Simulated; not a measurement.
# Mo2Se4 sheet: single point, part 3 of 4

Aim: for Mo2Se4 sheet, 6 runs in a chain (single point).

DFT LDA, spin-orbit coupling, plane waves, PAW.

### Step 5. Single point

Contents of input.yaml:

```yaml
crystal:
  lattice:
    - [3.29, 0.0, 0.0]
    - [-1.645, 2.849224, 0.0]
    - [0.0, 0.0, 25.8583336]
  atoms:
    - { symbol: Se, position: [0.666667, 0.333333, 0.3093780181] }
    - { symbol: Mo, position: [0.333333, 0.666667, 0.3740138769] }
    - { symbol: Se, position: [0.666667, 0.333333, 0.4386367651] }
    - { symbol: Se, position: [0.333333, 0.666667, 0.5613632349] }
    - { symbol: Mo, position: [0.666667, 0.333333, 0.6259861231] }
    - { symbol: Se, position: [0.333333, 0.666667, 0.6906219819] }
scf:
  occupations: { method: fixed }
  n_extra_bands: 6
output:
  write_density: true
  write_potential: true
  elf: true
  volumetric_format: npy
kpoints:
  mp_grid: { grid: [12, 12, 1] }
efield:
  axis: 3
  dipole_correction: true
hamiltonian:
  xc: lda
  pseudopotentials: { kind: paw_fr }
magnetization:
  noncollinear: true
  spin_orbit: true
```

Started as:

```bash
$ dft run input.yaml --threads 2 --pin off --max-ram 6144MiB --backend cpu --events-out ev --progress --plain --runs-dir out
```

What it wrote:

```text
Warning: the atoms were moved onto the symmetric positions of the space group found under crystal.symmetry.tolerance 1.0e-5 (fractional; no operation is sought that the atoms, as they stand in a round, miss by more than twice it, and no atom is moved by as much as it), and the run uses the moved positions. Before a round's move an operation carried an atom to 3.29e-6 Å from where it should land, the largest such distance. Atom 0 (counting from 0) moved farthest, by 1.90e-6 Å; the longest move in fractions of the cell, of whichever atom, is 0.04 of the tolerance, in 1 round. To run the atoms as typed, lower crystal.symmetry.tolerance until the operations that they miss are no longer found, or set crystal.symmetry.detect: false (a key that needs symmetry detection or time reversal refuses this as the deck is read). The positions used, in the order of the run's atom list: position: [0.6666666666666666, 0.3333333333333333, 0.3093780181]; position: [0.3333333333333333, 0.6666666666666666, 0.3740138769]; position: [0.6666666666666666, 0.3333333333333333, 0.4386367651]; position: [0.3333333333333333, 0.6666666666666666, 0.5613632349]; position: [0.6666666666666666, 0.3333333333333333, 0.6259861231]; position: [0.3333333333333333, 0.6666666666666666, 0.6906219819]; The lattice was moved too: crystal.lattice keeps the space group found at crystal.symmetry.tolerance 1.0e-5 only nearly: the operation that it misses by the most changes a squared length by the fraction 2.56e-7. The run uses the lattice that is a stretch of the typed one, with no rotation, onto the one that keeps every operation to a double's rounding (on a very oblique basis the stretch itself rounds by more); the deck's lattice vector that moved farthest moved by 2.43e-7 Å. To run the lattice as typed, set crystal.symmetry.tolerance under 2.56e-7, the least fraction by which an operation that the lattice misses changes a squared length (the same key also sets how far an atom may lie from its image, so lowering it can lose operations that the atoms keep only within it), or set crystal.symmetry.detect: false, as for the atoms. crystal.lattice made exact, in Å and degrees: [[3.2900002433815514, 0.0, 0.0], [-1.6450001216907757, 2.8492237892254093, 0.0], [0.0, 0.0, 25.8583336]]. Pasted over the deck's crystal.lattice, beside positions in fractional coordinates, it runs the same cell (given as lengths and angles, that cell in the form's own orientation, a rigid turn of the misfit's size from the one run here, for which a checkpoint.post_process_only pass over this run's state can be refused: where this run relaxes nothing, give such a pass this deck's own crystal.lattice, as typed; behind a relaxation, as crystal.lattice, the state's own cell, identity.cell in its checkpoint.json), and a matrix so pasted ends this notice, except on a very skew basis of the lattice, where the rounding of the pasted numbers themselves can read as a misfit: the cell is then moved again, and that move is told again. The lattice as run is in this notice's lattice.as_run_ang field (Run.prep()["deck_notices"] in Python, the deck_notice line of an events file, deck_notices of dft run --dry-run=json, or deck_notices in record.json in the deck's checkpoint.write directory).
Warning: RAYON_NUM_THREADS=2 ignored (pool sized by the plan → 2); use --threads N
scf.n_extra_bands = 6 over 92 filled bands (N_el = 92.0): the run solves 98 bands
[... 7 set-up lines as earlier in the session ...]
non-collinear run that drives no moment, with spin-orbit: no starting moment large enough to seed its density (crystal.atoms[].spin), no starting occupations that ask for one, no magnetisation constraint and no magnetic field, so the semilocal B_xc is pinned to zero
Crystal: 6 atoms, lattice volume = 242.395 Å³
Basis set: ecut = 420 eV, 4827 PW (Γ)
Bands: 98, of which v1, the nominal top of the filled ones, is band 92 counted from 1 (91 counted from 0)
[... 1 set-up line as earlier in the session ...]
k-points: 19 of 144 (time reversal used)
Projection manifold: j_resolved (fully-relativistic pseudo-atomic orbitals)
[... 10 set-up lines as earlier in the session ...]
SCF iter   1: F=—  HF=-31228.083809 eV  |F-HF|=—  |Δ(HF+E_count)|=         —  Δρ=5.13e-2  dr2=9.31e0  dr2_m=0.00e0 (ungated)  ethr=3.10e-3  |M|=0.00e0 ∫|m|=0.00e0 μB  |m|>n=0.0e0 m-floor=0.0e0 τ_xc=0.0e0  β_m=0.30  p=0.000 e·Å  D=7.33e-14 V/Å  ΔV_dip=-0.00 eV  dr2_dipole=1.24e-8  V_vac-E_F(+/−)=5.94/5.94 eV  ⟨swp⟩=5.6  Hψ=7847  notcnv=0  defer=30
efield: sawtooth ramp at fractional position 0.9500 (placed from the atoms, in the widest stretch of the axis that holds none; the zero of the levels goes with the place), width 0.1000; the density the first Hamiltonian is built on has a dipole p = 0.000 e·Å; the dipole correction subtracts the counter field D = 7.33e-14 V/Å, which shifts the + side's vacuum level by -0.00 eV against the − side's; the planar-averaged density in the ramp window peaks in size at 2.3e-5 e/Å³
preconditioner: auto → Resta (q_TF=auto, 2.322 Å⁻¹)  ε∞=4.4  [insulator: Δε(μ)=1.189 eV  Ē_g=7.737 eV  n_scr=48 (ndim 8)  ℏωp=14.3 eV  f_vac=0.492  ε∞_Penn≈4.4  vacuum switching on, ρ_ref=4.3e-3 e/Å³]
spin=Noncollinear: Resta preconditioning applied to the charge; magnetization (m_x, m_y, m_z) channels mix plain (no charge-response kernel on spin).
SCF iter   2: F=—  HF=-31226.324622 eV  |F-HF|=—  |Δ(HF+E_count)|=    1.76e0  Δρ=2.10e-2  dr2=1.52e0  dr2_m=0.00e0 (ungated)  ethr=3.10e-3  |M|=0.00e0 ∫|m|=0.00e0 μB  |m|>n=0.0e0 m-floor=0.0e0 τ_xc=0.0e0  β_m=0.30  p=0.000 e·Å  D=9.42e-7 V/Å  ΔV_dip=-0.00 eV  dr2_dipole=1.14e-7  V_vac-E_F(+/−)=6.37/6.37 eV  ⟨swp⟩=2.7  Hψ=3277  notcnv=0  defer=30  κ⁻¹=1.0e0(r=1)
SCF iter   3: F=—  HF=-31226.037714 eV  |F-HF|=—  |Δ(HF+E_count)|=   2.87e-1  Δρ=1.43e-2  dr2=7.49e-1  dr2_m=0.00e0 (ungated)  ethr=1.65e-3  |M|=0.00e0 ∫|m|=0.00e0 μB  |m|>n=0.0e0 m-floor=0.0e0 τ_xc=0.0e0  β_m=0.30  p=-0.000 e·Å  D=-2.64e-5 V/Å  ΔV_dip=0.00 eV  dr2_dipole=6.26e-8  V_vac-E_F(+/−)=6.19/6.19 eV  ⟨swp⟩=2.0  Hψ=1943  notcnv=0  defer=32  κ⁻¹=1.9e-2(r=2)
SCF iter   4: F=—  HF=-31225.811159 eV  |F-HF|=—  |Δ(HF+E_count)|=   2.27e-1  Δρ=3.30e-3  dr2=2.79e-2  dr2_m=0.00e0 (ungated)  ethr=8.14e-4  |M|=0.00e0 ∫|m|=0.00e0 μB  |m|>n=0.0e0 m-floor=0.0e0 τ_xc=0.0e0  β_m=0.30  p=0.000 e·Å  D=3.89e-5 V/Å  ΔV_dip=-0.00 eV  dr2_dipole=2.43e-7  V_vac-E_F(+/−)=5.64/5.64 eV  ⟨swp⟩=3.0  Hψ=3001  notcnv=0  defer=32  κ⁻¹=4.2e-5(r=3)
SCF iter   5: F=—  HF=-31225.815058 eV  |F-HF|=—  |Δ(HF+E_count)|=   3.90e-3  Δρ=3.15e-3  dr2=3.61e-2  dr2_m=0.00e0 (ungated)  ethr=3.03e-5  |M|=0.00e0 ∫|m|=0.00e0 μB  |m|>n=0.0e0 m-floor=0.0e0 τ_xc=0.0e0  β_m=0.30  p=-0.000 e·Å  D=-7.90e-5 V/Å  ΔV_dip=0.00 eV  dr2_dipole=1.36e-6  V_vac-E_F(+/−)=5.57/5.56 eV  ⟨swp⟩=3.1  Hψ=4035  notcnv=0  defer=38  κ⁻¹=2.3e-5(r=4)
SCF iter   6: F=—  HF=-31225.803720 eV  |F-HF|=—  |Δ(HF+E_count)|=   1.13e-2  Δρ=5.89e-4  dr2=1.12e-3  dr2_m=0.00e0 (ungated)  ethr=3.03e-5  |M|=0.00e0 ∫|m|=0.00e0 μB  |m|>n=0.0e0 m-floor=0.0e0 τ_xc=0.0e0  β_m=0.30  p=0.000 e·Å  D=1.46e-5 V/Å  ΔV_dip=-0.00 eV  dr2_dipole=6.14e-11  V_vac-E_F(+/−)=5.46/5.46 eV  ⟨swp⟩=2.4  Hψ=2773  notcnv=0  defer=38  κ⁻¹=2.2e-5(r=5)
SCF iter   7: F=—  HF=-31225.803790 eV  |F-HF|=—  |Δ(HF+E_count)|=   7.03e-5  Δρ=4.91e-4  dr2=5.55e-4  dr2_m=0.00e0 (ungated)  ethr=1.21e-6  |M|=0.00e0 ∫|m|=0.00e0 μB  |m|>n=0.0e0 m-floor=0.0e0 τ_xc=0.0e0  β_m=0.30  p=0.000 e·Å  D=1.59e-5 V/Å  ΔV_dip=-0.00 eV  dr2_dipole=2.43e-9  V_vac-E_F(+/−)=5.43/5.43 eV  ⟨swp⟩=2.7  Hψ=3937  notcnv=0  defer=38  κ⁻¹=1.1e-5(r=6)
SCF iter   8: F=—  HF=-31225.803973 eV  |F-HF|=—  |Δ(HF+E_count)|=   1.82e-4  Δρ=1.20e-4  dr2=5.51e-5  dr2_m=0.00e0 (ungated)  ethr=6.03e-7  |M|=0.00e0 ∫|m|=0.00e0 μB  |m|>n=0.0e0 m-floor=0.0e0 τ_xc=0.0e0  β_m=0.30  p=0.000 e·Å  D=6.36e-6 V/Å  ΔV_dip=-0.00 eV  dr2_dipole=4.83e-10  V_vac-E_F(+/−)=5.38/5.38 eV  ⟨swp⟩=2.0  Hψ=2500  notcnv=0  defer=38  κ⁻¹=2.7e-7(r=7)
SCF iter   9: F=—  HF=-31225.803870 eV  |F-HF|=—  |Δ(HF+E_count)|=   1.03e-4  Δρ=8.79e-5  dr2=3.25e-5  dr2_m=0.00e0 (ungated)  ethr=5.99e-8  |M|=0.00e0 ∫|m|=0.00e0 μB  |m|>n=0.0e0 m-floor=0.0e0 τ_xc=0.0e0  β_m=0.30  p=0.000 e·Å  D=2.02e-7 V/Å  ΔV_dip=-0.00 eV  dr2_dipole=3.73e-10  V_vac-E_F(+/−)=5.37/5.37 eV  ⟨swp⟩=2.1  Hψ=3496  notcnv=0  defer=36  κ⁻¹=8.8e-8(r=8)
SCF iter  10: F=—  HF=-31225.803870 eV  |F-HF|=—  |Δ(HF+E_count)|=   8.50e-7  Δρ=7.02e-5  dr2=1.88e-5  dr2_m=0.00e0 (ungated)  ethr=3.54e-8  |M|=0.00e0 ∫|m|=0.00e0 μB  |m|>n=0.0e0 m-floor=0.0e0 τ_xc=0.0e0  β_m=0.30  p=0.000 e·Å  D=3.73e-6 V/Å  ΔV_dip=-0.00 eV  dr2_dipole=7.46e-10  V_vac-E_F(+/−)=5.37/5.37 eV  ⟨swp⟩=2.2  Hψ=2413  notcnv=0  defer=36  κ⁻¹=6.1e-7(r=8)
SCF iter  11: F=—  HF=-31225.803871 eV  |F-HF|=—  |Δ(HF+E_count)|=   4.34e-7  Δρ=1.89e-5  dr2=1.25e-6  dr2_m=0.00e0 (ungated)  ethr=2.04e-8  |M|=0.00e0 ∫|m|=0.00e0 μB  |m|>n=0.0e0 m-floor=0.0e0 τ_xc=0.0e0  β_m=0.30  p=0.000 e·Å  D=7.39e-7 V/Å  ΔV_dip=-0.00 eV  dr2_dipole=1.91e-12  V_vac-E_F(+/−)=5.36/5.36 eV  ⟨swp⟩=2.9  Hψ=3238  notcnv=0  defer=36  κ⁻¹=8.6e-8(r=8)
SCF iter  12: F=—  HF=-31225.803871 eV  |F-HF|=—  |Δ(HF+E_count)|=   1.41e-7  Δρ=9.26e-6  dr2=1.66e-7  dr2_m=0.00e0 (ungated)  ethr=1.36e-9  |M|=0.00e0 ∫|m|=0.00e0 μB  |m|>n=0.0e0 m-floor=0.0e0 τ_xc=0.0e0  β_m=0.30  p=0.000 e·Å  D=3.69e-7 V/Å  ΔV_dip=-0.00 eV  dr2_dipole=5.29e-13  V_vac-E_F(+/−)=5.36/5.36 eV  ⟨swp⟩=2.9  Hψ=2828  notcnv=0  defer=36  κ⁻¹=3.4e-7(r=8)
SCF iter  13: F=-31225.803871 eV  HF=-31225.803871 eV  |F-HF|=2.36e-10  |Δ(HF+E_count)|=   5.19e-8  Δρ=4.05e-6  dr2=4.35e-8  dr2_m=0.00e0 (ungated)  ethr=1.09e-10  |M|=0.00e0 ∫|m|=0.00e0 μB  |m|>n=0.0e0 m-floor=0.0e0 τ_xc=0.0e0  p=0.000 e·Å  D=2.07e-7 V/Å  ΔV_dip=-0.00 eV  dr2_dipole=6.13e-13  V_vac-E_F(+/−)=5.36/5.36 eV  ⟨swp⟩=10.1  Hψ=8292  notcnv=0
SCF 1 converged in 13 iterations: F = -31225.803871 eV  dr2 = 4.35e-8
WARN: The output density's exchange-correlation potential varies sharply where the density is thin. Do not read a vacuum level from v_tot or v_xc, or from such a field of the output density. On a cell that repeats whose density bears no net charge and no dipole along the vacuum's axis use v_es (v_loc + v_h of the components); under efield.dipole_correction with no amplitude use v_es + v_field, which holds any external_charges[].barrier, or the levels of the report's work_function block, which leave it out; under a non-zero efield.amplitude the vacuum is tilted and has no level; on a cell that repeats and bears such a dipole with no correction it is tilted too, and efield.dipole_correction with no amplitude gives each side of its ramp a level where efield: is served; in a cell that repeats whose density bears a net charge (total_charge, or a fill off its count) it is curved and has none; of a slab under crystal.periodic whose density bears no net charge use v_es, which has a level on each side, short of where the two are joined; of another it falls or rises all the way out and has none; of a slab beside external_charges read slab_vacuum_level instead, which it has where they leave it neutral. The grid or the basis barely resolves most such structure, and the values can differ between equally converged runs; as a rule a tighter scf.convergence.dr2_threshold does not remove it. Where the density itself ripples (under the LDA too) a higher basis.ecutwfc lessens it. The files hold the spikes' plane waves up to the density's cutoff. Files: v_tot_of_output_density and the like, and their columns of v_z.tsv (output.write_potential); v_xc_of_output_density and the like, and their columns of v_comp_z.tsv (output.write_potential_components). Measured: with its Gaussian average of σ = 0.25 Å subtracted twice, the exchange-correlation potential is over 0.1 eV at 76 of the grid points where the equally averaged density (valence and model cores) is under 1e-3 e/Å³, and 0.216 eV at the most among them, at an averaged density of 1.3e-5 e/Å³. The input density's (outcome.potential() and, of a run that writes arrays, v_tot and v_xc) is over 0.1 eV, so measured, at 76 points of its own thin density, 0.202 eV at the most. See output.write_potential in the manual, Limitations
SCF converged after 13 iterations
Stability not checked: this state was not tested for a lower state beside it, because the mixer in use, unlike msr1, does not test its closes by its own steps (another_mixer; see scf.mixing.algorithm and scf.lower_state_search)
Magnetization: |M| = 0.0000 μB,  M = (+0.0000, +0.0000, +0.0000) μB
Absolute magnetization: 0.0000 μB (∫|m|)
  site 0: m = (+0.0000, +0.0000, +0.0000) μB, |m| = 0.0000 μB  (R = 1.04 Å)
  site 1: m = (+0.0000, +0.0000, +0.0000) μB, |m| = 0.0000 μB  (R = 1.04 Å)
  site 2: m = (+0.0000, +0.0000, +0.0000) μB, |m| = 0.0000 μB  (R = 1.04 Å)
  site 3: m = (+0.0000, +0.0000, +0.0000) μB, |m| = 0.0000 μB  (R = 1.04 Å)
  site 4: m = (+0.0000, +0.0000, +0.0000) μB, |m| = 0.0000 μB  (R = 1.04 Å)
  site 5: m = (+0.0000, +0.0000, +0.0000) μB, |m| = 0.0000 μB  (R = 1.04 Å)
Free energy (F): -31225.803871 eV
Harris-Foulkes:  -31225.803871 eV  (|F-HF|=2.36e-10)
Internal energy: -31225.803871 eV  (E = F + TS)
E sigma→0 (E₀):  -31225.803871 eV
Fermi energy:    3.285766 eV
Dipole field:    D = -0.000001 V/Å  (p = -0.000001 e·Å, saw-weighted, corrected)
Work function:   Φ+ = 5.3619 eV   Φ− = 5.3618 eV
Levels:          The Fermi level and band energies are counted from a zero that moves with the ramp; work functions are not
--- Per-component energies (eV) ---
  E_band       = -2455.075061
  E_kinetic    = 1361.316419
  E_local      = -107743.977061  (includes V_loc(G=0)·N_el)
  E_nonlocal   = -2059.137655
  E_hartree    = 53141.460001
  E_xc         = -780.726882
  E_vxc        = -853.260310  (∫ρ·V_xc dr)
  E_paw        = -13490.872206  (= ΣΔE_a)
  E_vpaw       = 557.075391  (= ΣTr[D̂ρ^β])
  E_aug_tail   = -0.002337  (compensation charges beyond the density's cutoff)
  E_efield     = 0.000000  (sawtooth field / dipole correction)
  E_vefield    = 0.000000  (∫n·V_field dr)
  E_ewald      = 38336.290317
  E_core_change = 9.845533  (= ΣΔE_core)
  E_smearing   = -0.000000  (= −TS)
  E_closure    = -0.000000  (closes the sum)
  Σ components = -31225.803871   (vs F -31225.803871, Δ=0.00e0)
--- Band table (eV; the first three rows and the last of 19) ---
  k-point 0: bands = ["-57.5601", "-57.5601", "-57.5601", "-57.5601", "-44.9522", "-44.9522", "-44.9522", "-44.9522", "-44.9375", "-44.9375", "-44.9375", "-44.9375", "-44.9199", "-44.9199", "-44.9197", "-44.9197", "-44.9009", "-44.9009", "-44.9009", "-44.9009", "-44.0626", "-44.0626", "-44.0626", "-44.0626", "-44.0487", "-44.0487", "-44.0487", "-44.0487", "-44.0356", "-44.0356", "-44.0354", "-44.0354", "-44.0204", "-44.0204", "-44.0202", "-44.0202", "-44.0180", "-44.0180", "-44.0180", "-44.0180", "-44.0010", "-44.0010", "-44.0010", "-44.0010", "-33.4037", "-33.4037", "-33.4037", "-33.4037", "-30.9302", "-30.9302", "-30.9302", "-30.9302", "-30.7873", "-30.7873", "-30.7873", "-30.7873", "-11.2891", "-11.2891", "-11.1467", "-11.1467", "-10.3044", "-10.3044", "-10.1052", "-10.1052", "-2.6994", "-2.6994", "-2.1373", "-2.1373", "0.5662", "0.5662", "0.9553", "0.9553", "0.9649", "0.9649", "0.9715", "0.9715", "0.9986", "0.9986", "1.7391", "1.7391", "1.8435", "1.8435", "1.8824", "1.8824", "2.0517", "2.0517", "2.0729", "2.0729", "2.6265", "2.6265", "3.2858", "3.2858", "5.8175", "5.8175", "5.8529", "5.8529", "6.0636", "6.0636"]
  k-point 1: bands = ["-57.5585", "-57.5585", "-57.5585", "-57.5585", "-44.9521", "-44.9521", "-44.9521", "-44.9521", "-44.9373", "-44.9373", "-44.9373", "-44.9373", "-44.9199", "-44.9199", "-44.9196", "-44.9196", "-44.9009", "-44.9009", "-44.9008", "-44.9008", "-44.0624", "-44.0624", "-44.0624", "-44.0624", "-44.0485", "-44.0485", "-44.0485", "-44.0485", "-44.0356", "-44.0356", "-44.0354", "-44.0354", "-44.0204", "-44.0204", "-44.0201", "-44.0201", "-44.0180", "-44.0180", "-44.0180", "-44.0180", "-44.0011", "-44.0011", "-44.0009", "-44.0009", "-33.4084", "-33.4084", "-33.4084", "-33.4084", "-30.9320", "-30.9320", "-30.9320", "-30.9320", "-30.7993", "-30.7993", "-30.7993", "-30.7993", "-11.1929", "-11.1929", "-11.0515", "-11.0515", "-10.2489", "-10.2489", "-10.0549", "-10.0549", "-2.5820", "-2.5820", "-2.0202", "-2.0202", "0.4127", "0.4127", "0.7133", "0.7133", "0.7323", "0.7323", "1.0474", "1.0474", "1.0720", "1.0720", "1.2783", "1.2783", "1.7722", "1.7722", "1.7914", "1.7914", "2.0360", "2.0360", "2.2434", "2.2434", "2.6317", "2.6317", "3.1876", "3.1876", "5.6687", "5.6687", "5.6718", "5.6718", "5.7619", "5.7619"]
  k-point 2: bands = ["-57.5541", "-57.5541", "-57.5541", "-57.5541", "-44.9518", "-44.9518", "-44.9518", "-44.9518", "-44.9370", "-44.9370", "-44.9370", "-44.9370", "-44.9198", "-44.9198", "-44.9195", "-44.9195", "-44.9009", "-44.9009", "-44.9007", "-44.9006", "-44.0620", "-44.0620", "-44.0620", "-44.0620", "-44.0481", "-44.0481", "-44.0480", "-44.0480", "-44.0357", "-44.0357", "-44.0355", "-44.0355", "-44.0202", "-44.0202", "-44.0199", "-44.0199", "-44.0181", "-44.0181", "-44.0181", "-44.0181", "-44.0009", "-44.0009", "-44.0006", "-44.0006", "-33.4215", "-33.4215", "-33.4214", "-33.4214", "-30.9388", "-30.9388", "-30.9387", "-30.9387", "-30.8298", "-30.8298", "-30.8298", "-30.8298", "-10.9172", "-10.9172", "-10.7794", "-10.7794", "-10.0897", "-10.0897", "-9.9115", "-9.9115", "-2.2667", "-2.2667", "-1.7129", "-1.7129", "0.0057", "0.0057", "0.0995", "0.0995", "0.1429", "0.1429", "0.6027", "0.6027", "1.3183", "1.3183", "1.3396", "1.3396", "1.4136", "1.4136", "1.4417", "1.4417", "1.9077", "1.9077", "2.2413", "2.2413", "2.5408", "2.5408", "2.8070", "2.8070", "5.0606", "5.0606", "5.2673", "5.2673", "5.3764", "5.3764"]
  k-point 18: bands = ["-57.5330", "-57.5330", "-57.5330", "-57.5330", "-44.9506", "-44.9506", "-44.9502", "-44.9502", "-44.9358", "-44.9358", "-44.9355", "-44.9355", "-44.9196", "-44.9196", "-44.9193", "-44.9193", "-44.9007", "-44.9007", "-44.9003", "-44.9003", "-44.0601", "-44.0601", "-44.0597", "-44.0597", "-44.0461", "-44.0461", "-44.0458", "-44.0458", "-44.0363", "-44.0363", "-44.0356", "-44.0356", "-44.0193", "-44.0193", "-44.0192", "-44.0192", "-44.0187", "-44.0187", "-44.0181", "-44.0181", "-44.0001", "-44.0001", "-43.9998", "-43.9998", "-33.4950", "-33.4950", "-33.4770", "-33.4770", "-31.0077", "-31.0077", "-30.9704", "-30.9704", "-30.9575", "-30.9575", "-30.9448", "-30.9448", "-9.1688", "-9.1688", "-9.1243", "-9.1243", "-9.0729", "-9.0729", "-9.0689", "-9.0689", "-2.0850", "-2.0850", "-1.9232", "-1.9232", "-1.5967", "-1.5967", "-1.4319", "-1.4319", "-1.0155", "-1.0155", "-0.8471", "-0.8471", "-0.4243", "-0.4243", "-0.3524", "-0.3524", "0.0586", "0.0586", "0.2198", "0.2198", "0.9572", "0.9572", "0.9988", "0.9988", "2.9715", "2.9715", "3.1822", "3.1822", "4.5999", "4.5999", "4.6209", "4.6209", "5.3436", "5.3436"]
```

It took 60 s on 2 threads of Intel Xeon 6975P-C (Granite Rapids), shared host; peak memory 1.9 GiB.

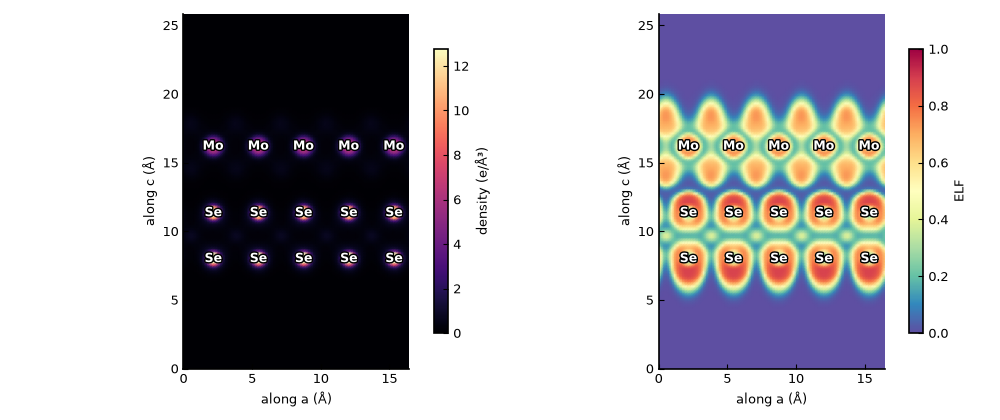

Density (left) and ELF (right) in a lattice plane of the grid's cell (edges 3.29 and 25.86 Å, at 0.333 of the third edge), which holds Se and Mo. Only atoms in the plane are labelled; the density scale stops at 12.76 e/Å³. Both are smooth fields of the valence electrons: close to the nuclei they are not physical.

The highest ELF values outside the cores: 0.89 beside Se, off the lines to its neighbours, 0.8 Å from Se; 0.79 on the Se–Mo line, 0.9 Å from Se.

(Continued in part 4 of 4.)
